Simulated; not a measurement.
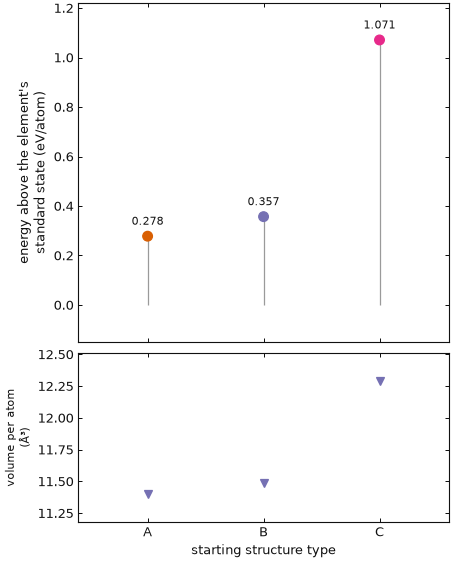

The figure shows the energy above the element's standard state of each starting structure type, with the volume per atom below, for Cr. The labels are replaced by letters. In alphabetical order the cases are: alpha-mercury type; indium (bct); simple cubic.

Computed with an electronic-structure code: a formula put on the sites of a structure type, uncorrected energy per atom over the elements' standard states (H N O F Cl as gases), plane-wave PAW DFT, cell and atoms relaxed at 0 K and 0 GPa, spin start parallel or as listed, metals to 4 meV/atom. Level: PBEsol, no spin polarisation.

wave cutoff 420 eV.

The names give the starting types; a cell can relax into another structure.

### Which letter stands for which starting structure type?

A: indium (bct) (0.278 eV/atom); B: alpha-mercury type (0.357 eV/atom); C: simple cubic (1.071 eV/atom).

Note: no spin polarisation, a magnetic state may lie lower.

Cost: 3 timed runs behind this (PBEsol cell relaxation) took 15 to 81 s of wall time each, on one thread (processor not recorded). The program was a development build.
